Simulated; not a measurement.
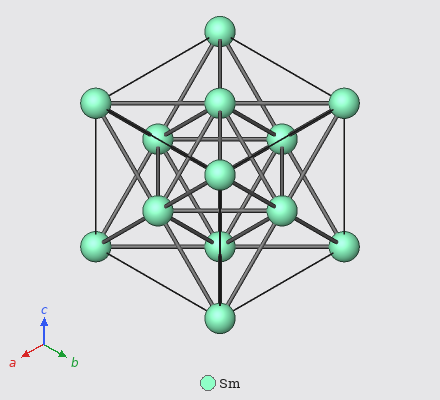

The structure, seen along [111]; the drawing may span several cells.

Structure (in its standard cell), the input geometry of an electronic-structure calculation (not necessarily at equilibrium); the starting structure was generated, so it need not be a known form of this composition:

```
Sm
1.0
     5.37044    0.00000    0.00000
     0.00000    5.37044    0.00000
     0.00000    0.00000    5.37044
Sm
4
Direct
  0.00000 0.00000 0.00000
  0.00000 0.50000 0.50000
  0.50000 0.00000 0.50000
  0.50000 0.50000 0.00000
```

Q: What does the kinematic electron diffraction pattern along [111] look like at 300 kV (B = 1 Å²)?

A: The spots form a hexagonal net with both shortest vectors at d = 1.90 Å, 60.0° apart. They are -2 2 0 and -2 0 2. The pattern has symmetry 6mm. The lattice centring (F) removes all reflections that break h + k = 2n, h + l = 2n.

Strongest reflections with d > 0.80 Å, one of each family (|F|² from tabulated Gaussian fits of the electron scattering factors, times a small damping for the curvature of the Ewald sphere):

```tsv
hkl	d (Å)	I (strongest = 100)
2 0 -2	1.899	100
4 -2 -2	1.096	24
4 0 -4	0.949	14
```

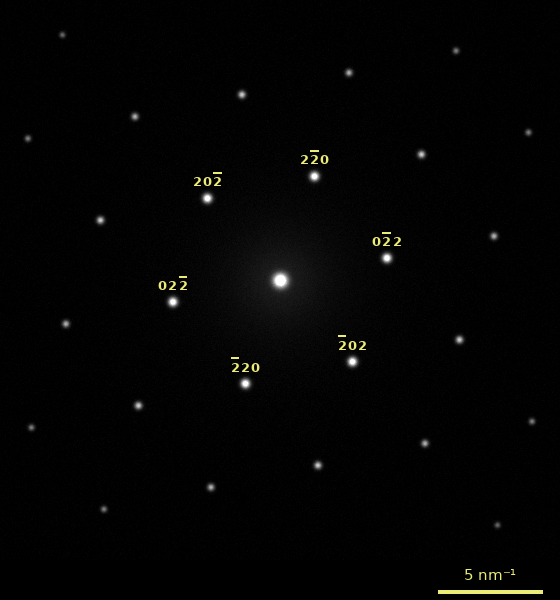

Calculated pattern, seen from the source side with [111] pointing towards the source.

Time and hardware: the PBE single point behind this needed 21 s on 2 threads (processor not recorded). The program was a development build.
